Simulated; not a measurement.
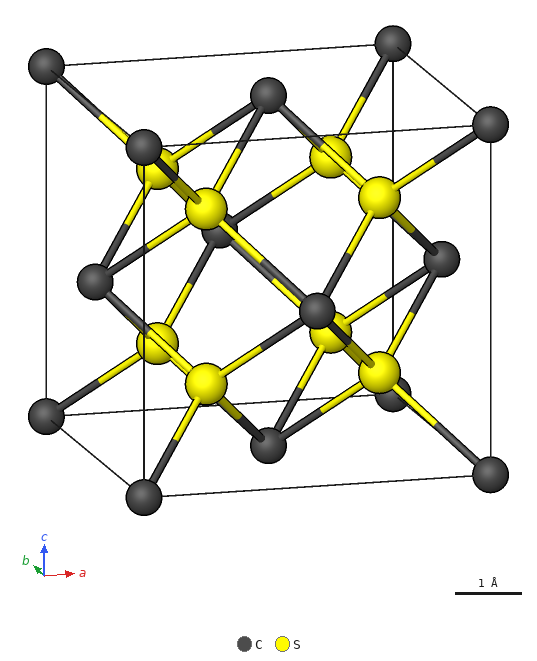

Phonons of crystalline CS$_{2}$ (a generated structure) at a fixed volume, space group Fm-3m (No. 225), at the zone centre. A ball-and-stick model of the conventional cell (4 times the calculation's cell), seen slightly off an axis. Lengths and directions refer to the drawn axes.

Theory: DFT PBEsol, scalar-relativistic, plane waves, PAW. Set-up: plane-wave cutoff 420 eV; k-point mesh 14 × 14 × 14; occupations fermi dirac; smearing width 0.15 eV; no spin polarisation.

The frequencies depend somewhat on the k-mesh and the smearing.

Q: Give the spectrum at this point.

A: The calculation's cell holds 3 atoms, so there are 6 optical modes, in 2 levels. The optical modes span T₁u + T₂g. One level is unstable (imaginary frequency).

| level | symmetry | frequency (cm⁻¹) | activity |
| --- | --- | --- | --- |
| 1 | T₁u | 405i | infrared-active |
| 2 | T₂g | 108 | Raman-active |

In this calculation the crystal has no gap, so free carriers would screen its infrared response.

The displacement patterns (one member of each degenerate set):

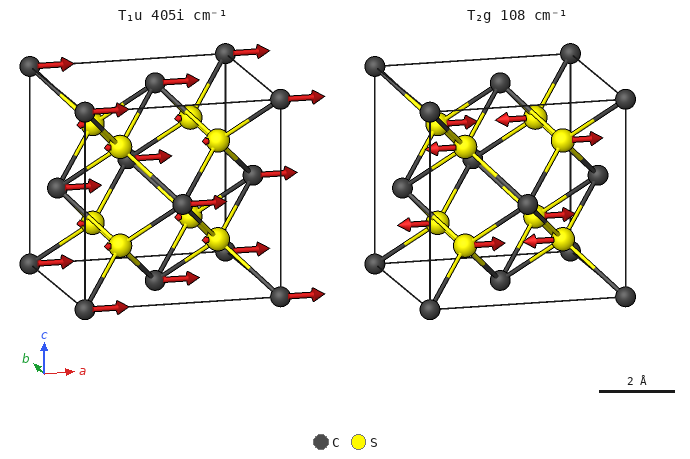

The PBEsol phonon run behind this needed 60 s of wall time on one thread (processor not recorded). Command: `dft run input.yaml --threads 1 --pin off --max-ram 1228MiB --backend cpu --events-out ev --progress --plain --runs-dir out`. The program was a development build.
